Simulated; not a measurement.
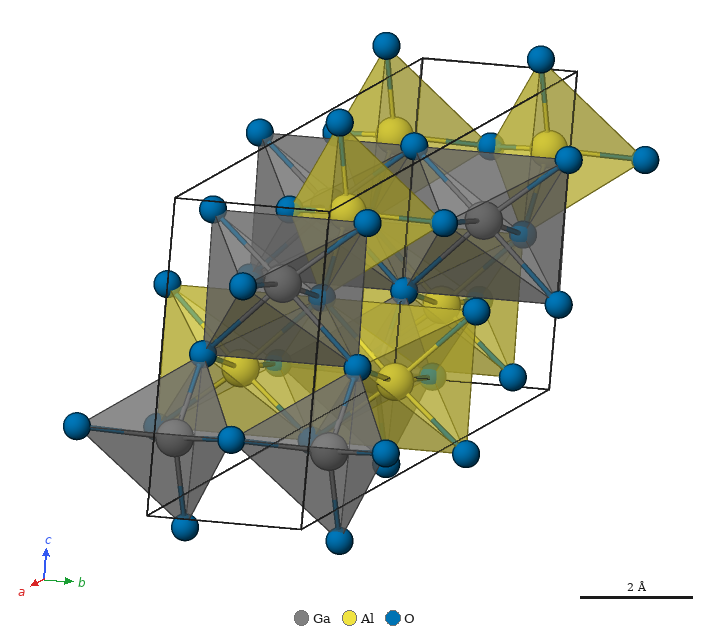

The image is a polyhedral drawing of a crystal, viewed slightly off an axis. The lines enclose the conventional unit cell; boundary atoms appear with their images. A few atoms beyond the faces are included.

AlGaO$_{3}$, space group Cm (No. 8), a = 12.056 Å, b = 2.972 Å, c = 5.710 Å, α = 90.00°, β = 103.83°, γ = 90.00°. The structure was taken from a structure type filled with these elements by a generator (whether the compound takes this form wasn't checked). Earlier steps of the study, as a rule a relaxation of our own, may have changed the cell and positions, so they can lie some per cent off the listed ones. A calculation with the program used it as input.

This one geometry was computed with an electronic-structure code (DFT, plane waves, PAW) at five levels of theory: r2SCAN, PBE0, HSE06, PBE and PBE with spin-orbit coupling. It was relaxed beforehand with r2SCAN.

> Which level gives the highest pressure at this volume, and what does that say about its equilibrium volume?

Highest: PBE (7.5 GPa) and PBE with spin-orbit coupling (7.5 GPa), which points to the largest equilibrium volume. Lowest, with the smallest volume: r2SCAN (0.0 GPa), PBE0 (-0.3 GPa) and HSE06 (-0.2 GPa). Levels within 0.5 GPa of each other can't be told apart.

> How does the band gap change with the level of theory?

PBE with spin-orbit coupling: a gap of 3.28 eV, indirect; PBE: a gap of 3.28 eV, indirect; r2SCAN: a gap of 3.97 eV, indirect; HSE06: a gap of 5.10 eV, indirect; PBE0: a gap of 5.84 eV, indirect.

> Collect the results in a table.

| level | cutoff (eV) | k-mesh of the run's cell | gap (eV) | pressure (GPa) |
| --- | --- | --- | --- | --- |
| r2SCAN | 500 | 8×8×6 | 3.97 | 0.0 |
| PBE0 | 420 | 6×6×4 | 5.84 | -0.3 |
| HSE06 | 420 | 6×6×4 | 5.10 | -0.2 |
| PBE | 420 | 8×8×6 | 3.28 | 7.5 |
| PBE with spin-orbit coupling | 420 | 8×8×6 | 3.28 | 7.5 |

Gaps are taken on the k-mesh, the band path or extra points of each run.

Timing: 5 timed runs behind this (inputs of 10 atoms) took 5.2 s to 2.4 min of wall time each (median 31 s), on 4 threads of AMD EPYC 9R45 (Zen 5). Of these: PBE band structure, 5.2 s; r2SCAN single point, 11 s; PBE0 single point, 2.4 min; HSE06 single point, 2.4 min. Launch command: `dft run input.yaml --threads 4 --pin off --max-ram 6451MiB --backend cpu --events-out ev --progress --plain --runs-dir out`. This isn't a like-for-like benchmark. The hosts were shared, and the program was a development build.
